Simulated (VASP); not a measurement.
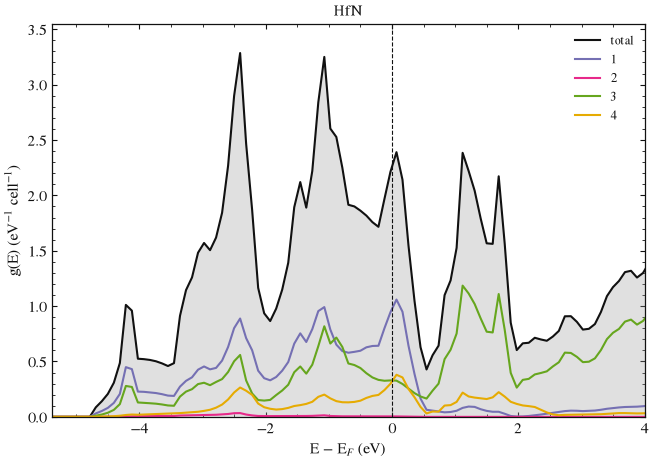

Density of states. Energies are counted from the Fermi level. The partial curves are projected inside the PAW spheres; the rest of the total lies in parts that aren't drawn and between the spheres.

Calculation on HfN, space group P6/mmm, 2 atoms in the cell; a = 3.433 Å, c = 3.970 Å (hexagonal axes).

Level of theory: PBEsol, VASP PAW PBE potentials, release 64 (Hf_pv, N), no spin polarisation, no spin-orbit coupling, 9×9×7 k mesh in the self-consistent step, 520 eV cutoff, Gaussian smearing of 0.02 eV; code VASP 6.6.1.

Q: The numbered curves are projections. Which is which? The candidates: Hf d, Hf p, N p, N s.

A: 1 is N p; 2 is N s; 3 is Hf d; 4 is Hf p.

Q: What is the density of states at the Fermi level?

A: It is a metal. The density of states at the Fermi level is about 2.1 per eV and cell (mean within 0.25 eV), or 1 per atom.

The density of states was taken on a 14×14×11 mesh with the tetrahedron method. The PAW data sets were made with another functional. Spin-orbit coupling is left out, which matters for Hf. The usual form of HfN is rocksalt.

Time and hardware: the VASP run behind this (2 atoms in its input) took 45 s of wall time on one MPI rank of AMD EPYC 9R45 (Zen 5). The command was `mpirun -np 1 vasp_std > vasp.out`. The host was shared, so the time is rough.
